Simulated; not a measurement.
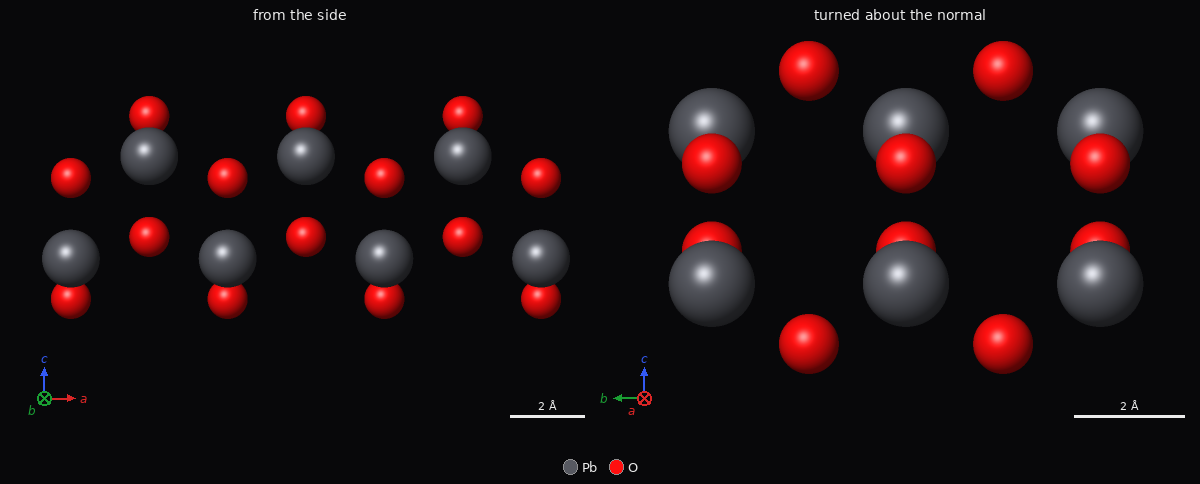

A spheres-only picture of a periodic slab, seen from the side and turned about the normal. The surface normal points up in side views; the vacuum is left out. 3×2 cells are drawn in the plane, with atoms at the edges repeated.

The cell holds 2 Pb, 4 O.

**Which atoms form the outer planes?**

The top face ends in O, the bottom face in O. The two faces are alike.

**How far apart are the outermost atoms along the normal?**

About 5.0 Å from the lowest to the highest atom.

The structure comes from a structure type filled with these elements by a generator (whether the compound takes this form wasn't checked). The geometry was optimised with the program, DFT PBE+D3(BJ), scalar-relativistic, plane waves, PAW.

The PBE+D3(BJ) cell relaxation behind this (6 atoms in its input) needed 4 min of wall time on one thread of AMD EPYC (Zen 3), with a peak memory of 0.75 GiB. The host was shared, so the time is rough. The program was a development build.
